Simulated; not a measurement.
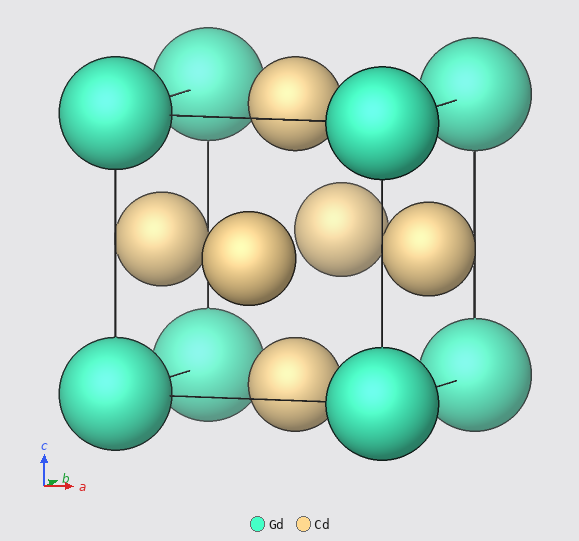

The crystal in a spheres-only representation, seen slightly off an axis. The outline marks the conventional unit cell.

GdCd3, Cu₃Au (L1₂) type, space group Pm-3m (No. 221), a = 4.638 Å, b = 4.638 Å, c = 4.638 Å, α = 90.00°, β = 90.00°, γ = 90.00°. It goes back to a structure type filled with these elements by a generator (whether the compound takes this form wasn't checked). Earlier steps of the study, as a rule a relaxation of our own, may have changed the cell and positions, so they can lie some per cent off the listed ones. It went into a calculation with the program.

This one geometry was computed with an electronic-structure code (DFT, plane waves, PAW) at four levels of theory: PBEsol, LDA, PBE and r2SCAN.

Which level gives the highest pressure at this volume, and what does that say about its equilibrium volume?

Highest: PBE (0.0 GPa), which points to the largest equilibrium volume. Lowest, with the smallest volume: LDA (-5.7 GPa). Levels within 0.5 GPa of each other can't be told apart.

How does the band gap change with the level of theory?

All levels give a metal.

Collect the results in a table.

| level | cutoff (eV) | k-mesh of the run's cell | gap (eV) | pressure (GPa) | absolute moment (μB/atom) |
| --- | --- | --- | --- | --- | --- |
| PBEsol | 420 | 8×8×4 | metal | -3.4 | 1.97 |
| LDA | 420 | 8×8×4 | metal | -5.7 | 1.93 |
| PBE | 420 | 8×8×4 | metal | 0.0 | 2.00 |
| r2SCAN | 500 | 8×8×4 | metal | -1.7 | 2.14 |

Gaps are taken on the k-mesh or band path of each run.

Wall time of the runs with 8 atoms in the input: PBE single point, 22 s; PBEsol single point, 25 s; LDA single point, 28 s; r2SCAN single point, 61 s. They ran on 2 threads of Arm Neoverse V2. Launch command: `dft run input.yaml --threads 2 --pin off --max-ram 2662MiB --backend cpu --events-out ev --progress --plain --runs-dir out`. This isn't a like-for-like benchmark. The hosts were shared with other jobs. The program was a development build.
